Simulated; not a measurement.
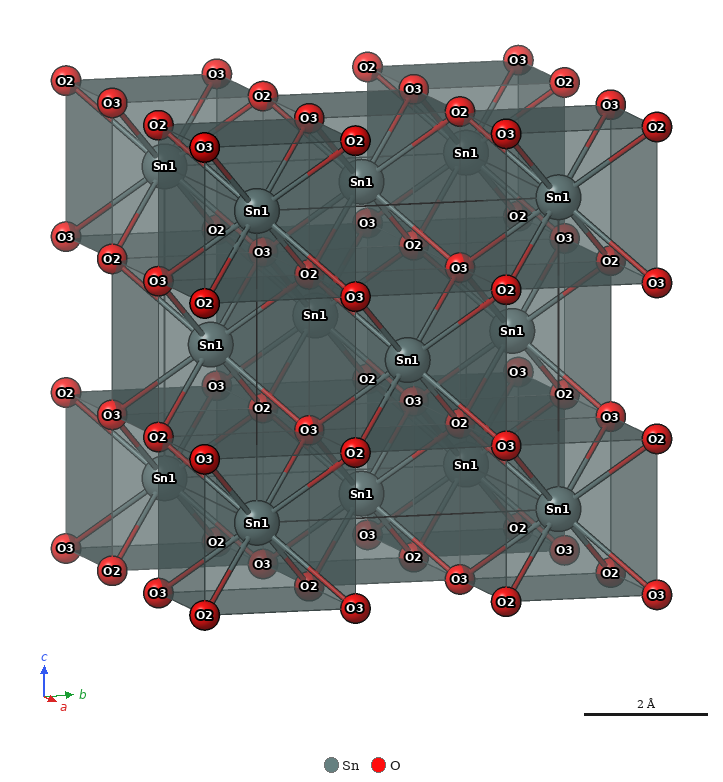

Figure 1. The structure of the first run (polyhedral view of the cell 4 times as large as that of the calculation, set on its symmetry axes, seen slightly off an axis; polyhedra are completed across the faces of the cell; atoms are numbered from 1 in the order of the input).

# What a change does: geometry relaxation on SnO2

System: SnO2 (Fm-3m, 3 atoms in the cell).
Method of the first run: DFT, LDA, plane waves, PAW, no spin polarisation.

The structure was built on a prototype by a generator. The geometry comes from this level: PBE. Text and figures count atoms from 1; the logs count them from 0 in places.

## Input file, the first run
```yaml
crystal:
  lattice:
    - [0.0, 2.5720474467, 2.5720474467]
    - [2.5720474467, 0.0, 2.5720474467]
    - [2.5720474467, 2.5720474467, 0.0]
  atoms:
    - { symbol: Sn, position: [0.0, 0.0, 0.0] }
    - { symbol: O, position: [0.25, 0.25, 0.25] }
    - { symbol: O, position: [0.75, 0.75, 0.75] }
kpoints:
  mp_grid: { grid: [8, 8, 8] }
hamiltonian:
  xc: lda
scf:
  occupations: { method: fermi_dirac, width: 0.02 }
relax:
  f_tol: 0.005
  cell: {}
output:
  write_density: true
  write_potential: true
  elf: true
  volumetric_format: npy
```

Launched with:
```bash
dft run input.yaml --threads 2 --pin off --max-ram 2211MiB --backend cpu --events-out ev --progress --plain --runs-dir out
```

Hardware: 2 threads of Arm Neoverse V1, 24 GiB of memory available, shared host.

## Output, shortened to warnings, some set-up lines, iterations and results (the first run)
```
Basis set: ecut = 420 eV, 645 PW (Γ)
Symmetry: 48 space group operations
k-points: 29 of 512
Initial density: superposition of atomic densities (neutral atoms: chi_scale 0, normalization atom), corrected by the library's trained network
[...]
SCF iter   1: F=—  HF=-6989.474241 eV  |F-HF|=—  |Δ(HF+E_count)|=         —  Δρ=1.55e-2  dr2=6.29e-2  ethr=1.77e-3  ⟨swp⟩=6.0  Hψ=2468  notcnv=0
SCF iter   2: F=—  HF=-6989.455475 eV  |F-HF|=—  |Δ(HF+E_count)|=   1.88e-2  Δρ=7.13e-3  dr2=1.03e-2  ethr=2.42e-4  ⟨swp⟩=2.5  Hψ=1083  notcnv=0
SCF iter   3: F=—  HF=-6989.452074 eV  |F-HF|=—  |Δ(HF+E_count)|=   3.40e-3  Δρ=1.80e-3  dr2=7.73e-4  ethr=3.94e-5  ⟨swp⟩=2.3  Hψ=833  notcnv=0
SCF iter   4: F=—  HF=-6989.451857 eV  |F-HF|=—  |Δ(HF+E_count)|=   2.17e-4  Δρ=5.29e-4  dr2=4.34e-5  ethr=2.97e-6  ⟨swp⟩=2.0  Hψ=800  notcnv=0
SCF iter   5: F=—  HF=-6989.451844 eV  |F-HF|=—  |Δ(HF+E_count)|=   1.30e-5  Δρ=5.31e-5  dr2=5.46e-7  ethr=1.67e-7  ⟨swp⟩=2.1  Hψ=677  notcnv=0
[... 37 lines ...]
SCF iter   2: F=—  HF=-6989.531238 eV  |F-HF|=—  |Δ(HF+E_count)|=   7.67e-8  Δρ=6.07e-6  dr2=8.09e-9  ethr=1.44e-10  ⟨swp⟩=1.7  Hψ=620  notcnv=0
SCF iter   3: F=—  HF=-6989.531238 eV  |F-HF|=—  |Δ(HF+E_count)|=   1.07e-9  Δρ=3.63e-6  dr2=3.37e-9  ethr=3.11e-11  ⟨swp⟩=2.1  Hψ=688  notcnv=0
SCF iter   4: F=-6989.531238 eV  HF=-6989.531238 eV  |F-HF|=0.00e0  |Δ(HF+E_count)|=   1.07e-9  Δρ=2.75e-7  dr2=9.53e-12  ethr=1.00e-12  ⟨swp⟩=5.2  Hψ=2601  notcnv=0
SCF 7 converged in 4 iterations: F = -6989.531238 eV  dr2 = 9.53e-12
relax step   7: F+E_penalty+E_count = -6989.53123847 eV  Δ(F+E_penalty+E_count) = -1.539e-9 eV  max|allowed force component| = 2.005e-17 eV/Å  Δτ_max = 0.0000 Å  P = -0.012 …
basis re-selected at this cell: Δ(F+E_penalty+E_count) = -1.539e-9 eV, ΔP = -0.012 GPa vs the last step (what re-selecting the basis moved, of the pressure what is left beyond the Pulay correction that the steps carried, after the strain that the cell walked since its last selection, with what the …
SCF converged after 4 iterations
Free energy (F): -6989.531238 eV
Harris-Foulkes:  -6989.531238 eV  (|F-HF|=0.00e0)
Internal energy: -6989.531238 eV  (E = F + TS)
E sigma→0 (E₀):  -6989.531238 eV
Entropy (-TS):   -0.000001 eV (-0.000 meV/atom)
Fermi energy:    11.868166 eV
--- Per-component energies (eV) ---
  E_band       = -8.862171
  E_kinetic    = 542.476668
  E_local      = -1169.358849  (includes V_loc(G=0)·N_el)
  E_nonlocal   = 75.316590
  E_hartree    = 636.440216
  E_xc         = -521.959925
  E_vxc        = -283.542167  (∫ρ·V_xc dr)
  E_paw        = -4300.696791  (= ΣΔE_a)
  E_vpaw       = -446.639877  (= ΣTr[D̂ρ^β])
  E_aug_tail   = 0.004988  (compensation charges beyond the density's cutoff)
  E_ewald      = -2252.372875
  E_core_change = 0.618741  (= ΣΔE_core)
  E_smearing   = -0.000001  (= −TS)
  E_closure    = 0.000000  (closes the sum)
  Σ components = -6989.531238   (vs F -6989.531238, Δ=0.00e0)
--- Forces (eV/Å), atoms counted from 1 ---
  atom   1  Sn     0.00000000    -0.00000000    -0.00000000
  atom   2  O     -0.00000000    -0.00000000     0.00000000
  atom   3  O      0.00000000     0.00000000    -0.00000000
  max |Σ_I F_I| component: 6.94e-18 eV/Å
--- Stress (GPa, compression-positive) ---
       -0.011679      -0.000000      -0.000000
       -0.000000      -0.011679      -0.000000
       -0.000000      -0.000000      -0.011679
  P = ⅓ Tr σ = -0.0117 GPa (-0.117 kbar)
--- Relaxed structure (5 steps of the walk, 5 accepted, 2 SCFs on fresh bases) ---
  F+E_penalty+E_count = -6989.53123847 eV   max|allowed force component| = 2.005e-17 eV/Å   (the final SCF, on the basis selected at the relaxed cell)
  cell:  # Å, volume = 32.0032 Å³
    - [-1.0182781395149678e-33, 2.5199272133871657, 2.5199272133871657]
    - [2.5199272133871657, -8.148615645072351e-34, 2.5199272133871657]
    - [2.5199272133871657, 2.5199272133871657, 2.3442692110720417e-33]
  atoms:
    - { symbol: Sn, position: [1.2332164662422657e-33, -1.3248655533488579e-33, -6.446473288307826e-34] }
[...]
```

The second run used a changed input.

## The two runs side by side

```tsv
quantity	the first run	the second run
outcome	converged	converged
free energy per atom (eV)	−2329.8437	−2391.7908
gap on the mesh (eV)	0.34	0.84
pressure (GPa)	−0.01	0.02
volume per atom (Å³)	10.67	10.84
largest force (eV/Å)	0.000	0.000
SCF iterations	33	25
irreducible k-points	29	29
wall time (shared host)	4.3 s	7 s
```

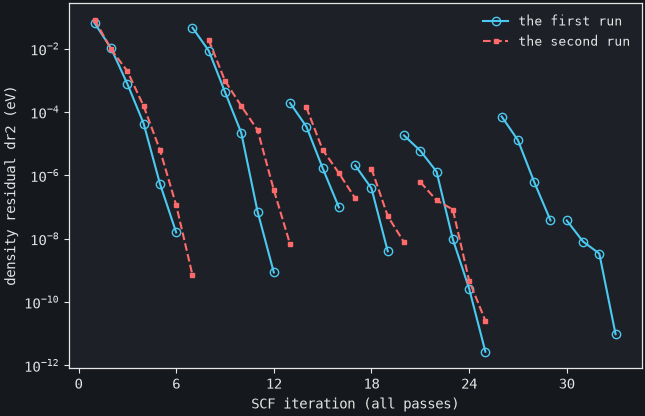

Figure 2. Convergence of the two runs: density residual dr2 against the SCF iteration. A break in a curve parts two SCF passes. The first run takes 33 iterations in all, and the second run takes 25.

Which change of the input explains these differences?

The change (lines with − go, lines with + come):
```diff
-  xc: lda
+  xc: r2scan
```

The total energies belong to different methods, so their difference says nothing on which is more stable or more accurate. The gap on the mesh goes from 0.34 to 0.84 eV. The volume per atom goes from 10.67 to 10.84 Å³. The functional changes from LDA to r2SCAN. The SCF takes 25 iterations over all geometry steps against 33. The default cutoff goes from 420 to 500 eV with the change. On the same kind of shared host the second run took about 1.6 times as long.

## Output, shortened to warnings, some set-up lines, iterations and results (the second run)
```
Basis set: ecut = 500 eV, 869 PW (Γ), exchange–correlation on 108×108×108 points (64 copies of the dense FFT grid, shifted against one another)
Symmetry: 48 space group operations
k-points: 29 of 512
Initial density: superposition of atomic densities (neutral atoms: chi_scale 0, normalization atom), corrected by the library's trained network
[...]
SCF iter   1: F=—  HF=-7175.274981 eV  |F-HF|=—  |Δ(HF+E_count)|=         —  Δρ=1.55e-2  dr2=8.19e-2  dr2_τ=1.26e-1  ethr=1.77e-3  ⟨swp⟩=6.0  Hψ=2470  notcnv=0
SCF iter   2: F=—  HF=-7175.328746 eV  |F-HF|=—  |Δ(HF+E_count)|=   5.38e-2  Δρ=8.74e-3  dr2=9.58e-3  dr2_τ=3.44e-3  ethr=3.15e-4  ⟨swp⟩=2.2  Hψ=1072  notcnv=0
SCF iter   3: F=—  HF=-7175.327113 eV  |F-HF|=—  |Δ(HF+E_count)|=   1.63e-3  Δρ=3.24e-3  dr2=1.96e-3  dr2_τ=1.31e-4  ethr=3.68e-5  ⟨swp⟩=2.0  Hψ=804  notcnv=0
SCF iter   4: F=—  HF=-7175.326945 eV  |F-HF|=—  |Δ(HF+E_count)|=   1.68e-4  Δρ=1.06e-3  dr2=1.54e-4  dr2_τ=1.12e-5  ethr=7.55e-6  ⟨swp⟩=1.0  Hψ=493  notcnv=0
SCF iter   5: F=—  HF=-7175.326943 eV  |F-HF|=—  |Δ(HF+E_count)|=   2.13e-6  Δρ=2.25e-4  dr2=6.36e-6  dr2_τ=5.12e-7  ethr=5.94e-7  ⟨swp⟩=1.0  Hψ=493  notcnv=0
[... 25 lines ...]
SCF iter   3: F=—  HF=-7175.372310 eV  |F-HF|=—  |Δ(HF+E_count)|=   3.47e-7  Δρ=1.97e-5  dr2=8.32e-8  dr2_τ=1.24e-8  ethr=6.28e-10  ⟨swp⟩=2.0  Hψ=725  notcnv=0
SCF iter   4: F=—  HF=-7175.372310 eV  |F-HF|=—  |Δ(HF+E_count)|=   2.02e-8  Δρ=1.91e-6  dr2=4.73e-10  dr2_τ=1.85e-10  ethr=3.20e-10  ⟨swp⟩=2.0  Hψ=655  notcnv=0
SCF iter   5: F=-7175.372310 eV  HF=-7175.372310 eV  |F-HF|=1.36e-11  |Δ(HF+E_count)|=  5.01e-10  Δρ=4.68e-7  dr2=2.54e-11  dr2_τ=1.11e-11  ethr=1.00e-12  ⟨swp⟩=4.8  Hψ=2572  …
SCF 5 converged in 5 iterations: F = -7175.372310 eV  dr2 = 2.54e-11
relax step   5: F+E_penalty+E_count = -7175.37231040 eV  Δ(F+E_penalty+E_count) = +8.619e-4 eV  max|allowed force component| = 4.125e-17 eV/Å  Δτ_max = 0.0000 Å  P = +0.019 …
basis re-selected at this cell: Δ(F+E_penalty+E_count) = +8.619e-4 eV, ΔP = +0.017 GPa vs the last step (what re-selecting the basis moved, of the pressure what is left beyond the Pulay correction that the steps carried, after the strain that the cell walked since its last selection, with what the …
SCF converged after 5 iterations
Free energy (F): -7175.372310 eV
Harris-Foulkes:  -7175.372310 eV  (|F-HF|=1.36e-11)
Internal energy: -7175.372310 eV  (E = F + TS)
E sigma→0 (E₀):  -7175.372310 eV
Fermi energy:    11.871313 eV
--- Per-component energies (eV) ---
  E_band       = -27.118062
  E_kinetic    = 544.588523
  E_local      = -1182.915356  (includes V_loc(G=0)·N_el)
  E_nonlocal   = 65.609926
  E_hartree    = 648.190332
  E_xc         = -518.525422
  E_vxc        = -311.985515  (∫ρ·V_xc dr)
  E_paw        = -4492.658284  (= ΣΔE_a)
  E_vpaw       = -458.192814  (= ΣTr[D̂ρ^β])
  E_aug_tail   = 0.002108  (compensation charges beyond the density's cutoff)
  E_vtau       = 19.394406  (kinetic-family band-sum trace: ∫τ·v_τ [+ j·A + Jᵃ·Aᵃ] dr)
  E_ewald      = -2240.335576
  E_core_change = 0.671438  (= ΣΔE_core)
  E_smearing   = -0.000000  (= −TS)
  E_closure    = -0.000000  (closes the sum)
  Σ components = -7175.372310   (vs F -7175.372310, Δ=0.00e0)
--- Forces (eV/Å), atoms counted from 1 ---
  atom   1  Sn     0.00000000    -0.00000000    -0.00000000
  atom   2  O     -0.00000000    -0.00000000    -0.00000000
  atom   3  O      0.00000000     0.00000000     0.00000000
  max |Σ_I F_I| component: 4.63e-18 eV/Å
--- Stress (GPa, compression-positive) ---
        0.019044      -0.000000      -0.000000
       -0.000000       0.019044      -0.000000
       -0.000000      -0.000000       0.019044
  P = ⅓ Tr σ = 0.0190 GPa (0.190 kbar)
--- Relaxed structure (4 steps of the walk, 4 accepted, 1 SCFs on fresh bases) ---
  F+E_penalty+E_count = -7175.37231040 eV   max|allowed force component| = 4.125e-17 eV/Å   (the final SCF, on the basis selected at the relaxed cell)
  cell:  # Å, volume = 32.5219 Å³
    - [7.6430580493433856e-34, 2.533466755385937, 2.533466755385937]
    - [2.533466755385937, 6.241830740297098e-34, 2.533466755385937]
    - [2.533466755385937, 2.533466755385937, 1.6559959106910668e-34]
  atoms:
    - { symbol: Sn, position: [9.792243868182156e-34, -8.124502667631017e-34, -5.539011233558147e-34] }
[...]
```
